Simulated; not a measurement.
Here is a crystal structure:

```cif
data_structure
_symmetry_space_group_name_H-M 'P m -3 m'
_symmetry_Int_Tables_number 221
_cell_length_a 3.7181
_cell_length_b 3.7181
_cell_length_c 3.7181
_cell_angle_alpha 90.000
_cell_angle_beta 90.000
_cell_angle_gamma 90.000
_cell_volume 51.40
loop_
_atom_site_label
_atom_site_type_symbol
_atom_site_symmetry_multiplicity
_atom_site_Wyckoff_symbol
_atom_site_fract_x
_atom_site_fract_y
_atom_site_fract_z
_atom_site_occupancy
Pr1 Pr 1 a 0.00000 0.00000 0.00000 1
Zn1 Zn 1 b 0.50000 0.50000 0.50000 1
```

Question: Work out the structure from the coordinates.

Answer: Chemical formula PrZn. The space group is Pm-3m (No. 221); the lattice is primitive cubic. Structure type: caesium chloride (CsCl, B2) type. Cell content 1 Pr, 1 Zn; Z = 1. About every Pr there are eight Zn in a cubic arrangement at 3.22 Å. The coordination shell of Zn holds eight Pr in a cubic arrangement at 3.22 Å. The bonds build a three-dimensional framework.

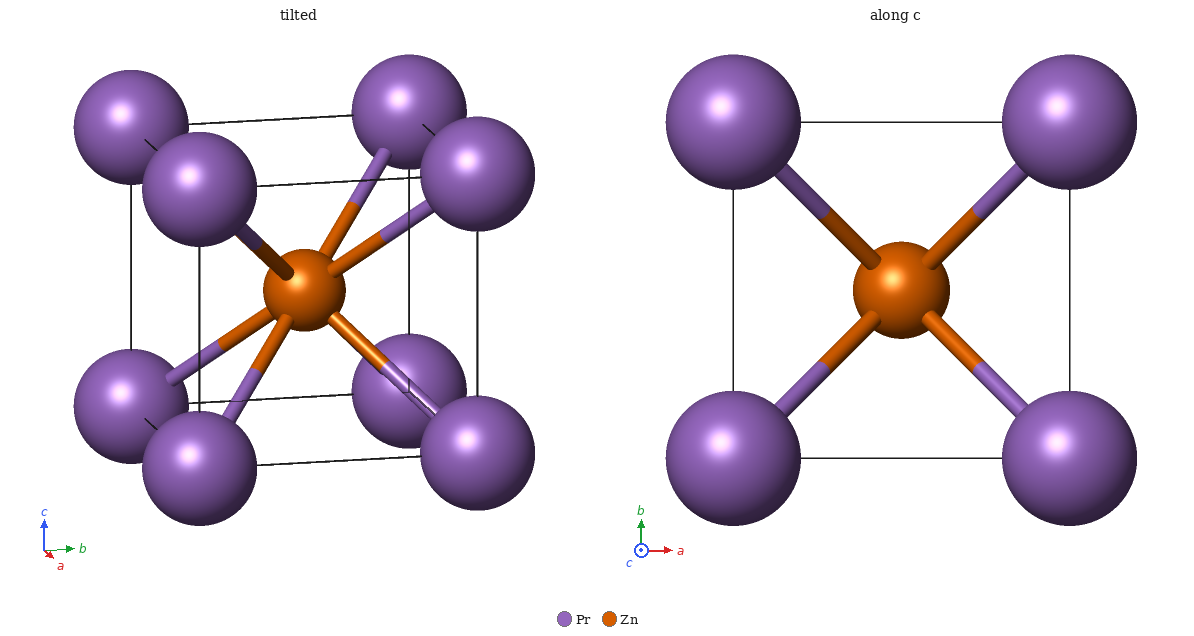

The image is a ball-and-stick drawing of a crystal, viewed slightly off an axis and along the c axis. Thin lines show the conventional unit cell, with boundary atoms drawn in all their periodic places.

Provenance: a structure type known for this compound. Earlier steps of the study may have refined or changed the cell and positions. It went into a calculation with the program.

Time and hardware: the run behind this (2 atoms in its input, 2 SCF iterations) took 19 s (wall time) on 2 threads of Intel Xeon Platinum 8375C (Ice Lake), with a peak memory of 0.75 GiB. Launch command: `dft run input.yaml --threads 2 --pin off --max-ram 2662MiB --backend cpu --events-out ev --progress --plain --runs-dir out`. The host was shared, so the time is rough. The program was a development build.
